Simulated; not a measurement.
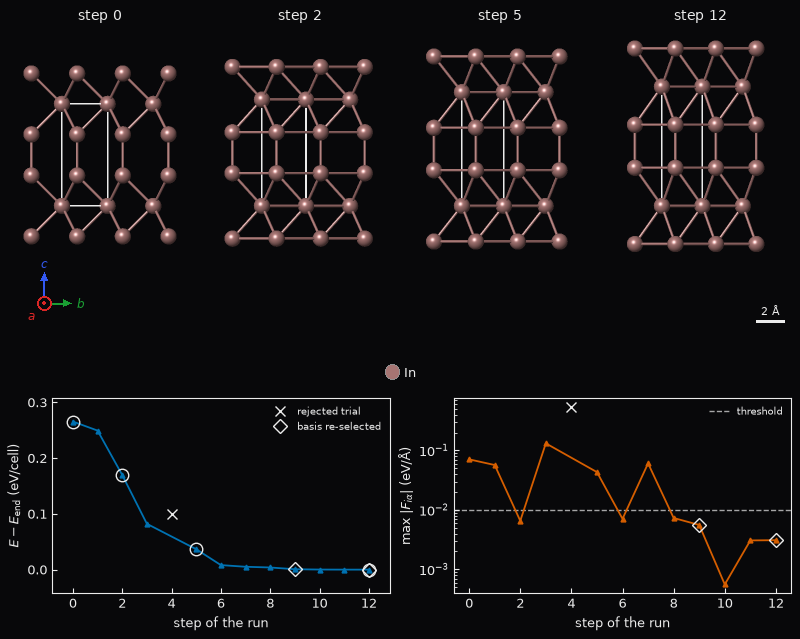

Frames of a relaxation of crystalline In (a generated structure, set up in P-6m2), marked on the history of the run. Style: ball-and-stick. Shown: the cell of the calculation, repeated 1 × 2 × 1 with one cell outlined, along the a axis.

All numbers below come from DFT PBE, scalar-relativistic, plane waves, PAW.

The input:
```yaml
crystal:
  lattice:
    - [3.8006850097, 0.0, 0.0]
    - [-1.9003425049, 3.2914897702, 0.0]
    - [0.0, 0.0, 7.3499125818]
  atoms:
    - { symbol: In, position: [0.6666666667, 0.3333333333, 0.7015152755] }
    - { symbol: In, position: [0.6666666667, 0.3333333333, 0.2984847245] }
    - { symbol: In, position: [0.0, 0.0, 0.0] }
basis:
  ecutwfc: 420
kpoints:
  mp_grid: { grid: [12, 12, 6] }
hamiltonian:
  xc: pbe
scf:
  occupations: { method: gaussian, width: 0.1 }
output:
  forces: true
  stress: true
  eigenvalues: true
  write_density: true
  write_potential: true
  elf: true
  volumetric_format: npy
relax:
  adjacent_minimum: "off"
  f_tol: 0.01
  max_steps: 80
  cell: { stress_tol: 0.05 }
```

Run as
```bash
dft run input.yaml --threads 1 --pin off --max-ram 2560MiB --backend cpu --events-out ev --progress --plain --runs-dir out
```

> What happens along the run?

After 9 accepted moves (12 points after the start) the energy has fallen by 0.266 eV per cell of the calculation. The largest force component goes from 0.071 to 0.0031 eV/Å. The pressure goes from −0.06 to −0.01 GPa. The line search rejected the trial step at point 4 of the run, counted from 0. At 2 points the geometry stayed and the basis and grid were re-selected for the new cell (energy shift of 3.1 meV per cell of the calculation at most each time). The largest moves relative to the cell, 0.18 Å, are those of In1 and In2. In2 goes along +c. The volume changes by −8.3 %, with a = b 3.801 → 3.366 Å (−11.4 %), c 7.350 → 8.592 Å (+16.9 %). Among the contacts that change: In1–In1 3.801 → 3.366 Å, In1–In3 3.103 → 3.364 Å, In1–In2 2.962 → 3.100 Å. Among the angles between lasting bonds that change: In1–In3–In2 90.0° → 109.4°, In3–In2–In3 75.5° → 60.0°, In1–In2–In3 135.0° → 144.7°. The space group stays P-6m2 (No. 187). Cost: 3.5 min on 1 thread of Arm Neoverse V1 (shared host), peak memory 0.41 GiB. Energy changes below include the shifts from bases selected anew. From step 0 to 2: In atoms move most (0.07 Å), volume −3.0 %, energy −95.8 meV per cell of the calculation. From step 2 to 5: In atoms move most (0.05 Å), volume −3.6 %, energy −0.133 eV per cell of the calculation. From step 5 to 12: In atoms move most (0.05 Å), volume −2.0 %, energy −36.6 meV per cell of the calculation.

```csv
step,"E − E(0), meV/atom","largest force component, eV/Å","pressure, GPa","volume, Å³/atom",note
0,0.00,0.0709,-0.06,30.649,
1,-5.40,0.0569,0.12,30.298,
2,-31.95,0.0066,0.03,29.735,
3,-61.16,0.1318,-0.32,29.078,
4,-55.04,0.5441,1.72,27.624,rejected
5,-76.36,0.0432,-0.18,28.675,
6,-85.86,0.0071,0.24,27.979,
7,-86.85,0.0607,-0.12,28.154,
8,-87.29,0.0073,-0.03,28.056,
9,-88.33,0.0056,0.07,28.056,"same geometry, new basis"
10,-88.52,0.0006,-0.07,28.152,
11,-88.56,0.0031,-0.01,28.094,
12,-88.57,0.0031,-0.01,28.094,"same geometry, new basis"
```
